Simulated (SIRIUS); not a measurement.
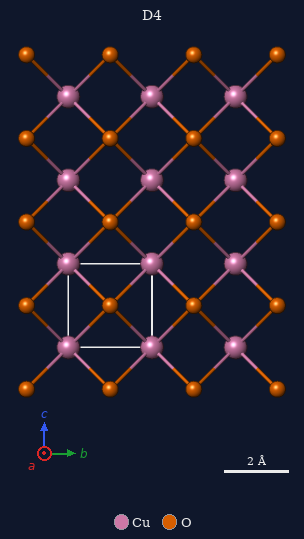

Solid CuO (a generated structure, set up in Pm-3m), relaxed (cell and atoms) with several dispersion corrections. The picture shows the result with D4. The picture is a ball-and-stick view of the cell of the calculation, repeated 1 × 2 × 3 with one cell outlined, seen along the a axis.

Computed with SIRIUS 7.12.0: PBE, dojo-sr-pbe-0.4.1-standard. Set-up: plane-wave cutoff 1254 eV; k-point mesh 5 × 5 × 5; occupations fermi-dirac; smearing width 0.05 eV; optimiser BFGS; no spin polarisation.

```
dispersion correction  volume (Å³/atom)  a (Å)
                   D4             8.925  2.613
                 none             9.143  2.635
                   D3                 ?      ?
               D3(BJ)             8.861  2.607
```

Estimate the missing row from the others, and compare with the calculation.

With D3 the volume falls between D3(BJ) (8.861) and D4 (8.925). The calculation gives 8.916 Å³/atom (a = 2.613 Å). In order of volume: D3(BJ) < D3 < D4 < none; the spread is 3.2 %.

Limits of the set-up: an element that often carries a moment was run without spin polarisation.

Wall-clock times with 2 atoms in the input: PBE+D3 cell relaxation, 28 s; PBE+D3(BJ) cell relaxation, 28 s; PBE cell relaxation, 29 s; PBE+D4 cell relaxation, 38 s. They ran on one thread of AMD EPYC 7B13 (Zen 3). Each time covers all that its run computed. The hosts were shared with other jobs, which can slow a run.
